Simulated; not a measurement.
Consider this structure, Sb2Ru.

```cif
data_structure
_symmetry_space_group_name_H-M 'P 1'
_symmetry_Int_Tables_number 1
_cell_length_a 4.4104
_cell_length_b 4.5997
_cell_length_c 6.4111
_cell_angle_alpha 90.000
_cell_angle_beta 90.000
_cell_angle_gamma 90.000
_cell_volume 130.06
loop_
_atom_site_label
_atom_site_type_symbol
_atom_site_fract_x
_atom_site_fract_y
_atom_site_fract_z
_atom_site_occupancy
Sb1 Sb 0.00000 0.50000 0.75501 1
Sb2 Sb 0.50000 0.00000 0.74499 1
Ru1 Ru 0.00000 0.00000 0.00000 1
Sb3 Sb 0.50000 0.00000 0.25501 1
Sb4 Sb 0.00000 0.50000 0.24499 1
Ru2 Ru 0.50000 0.50000 0.50000 1
```

Structure used: the end point of a relaxation with the program, DFT, PAW plane waves, r2scan; the starting structure was generated, so it need not be a known form of this composition.

### Where will the first 2 clear peaks of its neutron PDF lie (peak width σ = 0.15 Å), and from which pairs do they come?

1. 2.77 Å: Sb–Ru at 2.75–2.79 Å
2. 3.16 Å: Sb–Sb at 3.14–3.27 Å

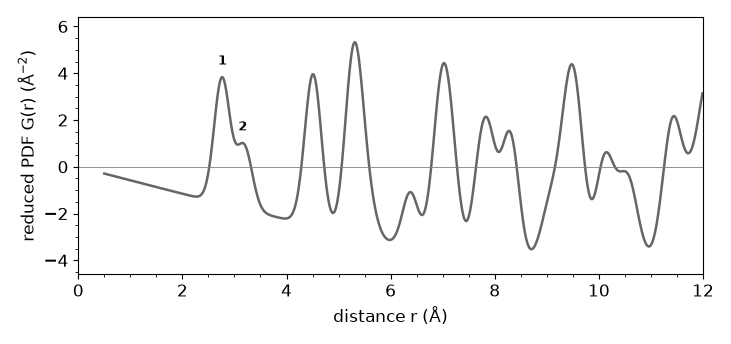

Computed neutron G(r), with each pair weighted by the product of the tabulated coherent neutron scattering lengths (natural isotope mix where the element has one) and a uniform peak width σ = 0.15 Å, damped by exp(−(Q_damp r)²/2) with Q_damp = 0.060 Å⁻¹. No termination ripples are included.

Timing: the run behind this (6 atoms in its input) took 6.5 min (wall time) on 2 threads of Arm Neoverse V2, with a peak memory of 0.84 GiB. Command: `dft run input.yaml --threads 2 --pin off --max-ram 2560MiB --backend cpu --events-out ev --progress --plain --runs-dir out`. The host was shared, so the time is rough. The program was a development build.
